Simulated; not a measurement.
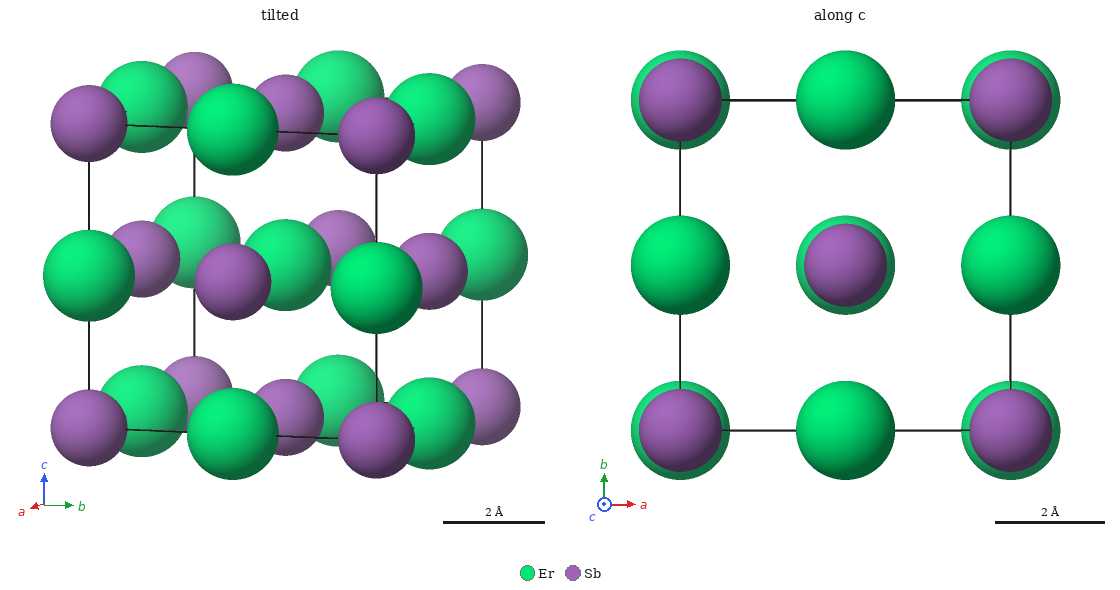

A spheres-only rendering, viewed slightly off an axis and along the c axis. The lines enclose the conventional unit cell; boundary atoms appear with their images.

Q: What is the chemical formula?

A: ErSb. The cell holds 4 Er, 4 Sb, counting shared atoms by their share.

Q: Which Bravais lattice does it have?

A: Face-centred cubic.

Q: Which space group does it belong to?

A: Fm-3m (No. 225), with Er on 4b and Sb on 4a.

Q: Which prototype does it follow?

A: Rock salt (NaCl type).

Its origin is a structure type known for this compound. Earlier steps of the study, as a rule a relaxation of our own, may have changed the cell and positions, so they can lie some per cent off the listed ones. A calculation with the program used it as input.

Run time: the run behind this (2 atoms in its input, 2 SCF iterations) took 7.9 min of wall time on 4 threads of Arm Neoverse V1, with a peak memory of 1.6 GiB. The host was shared with other jobs. The program was a development build.
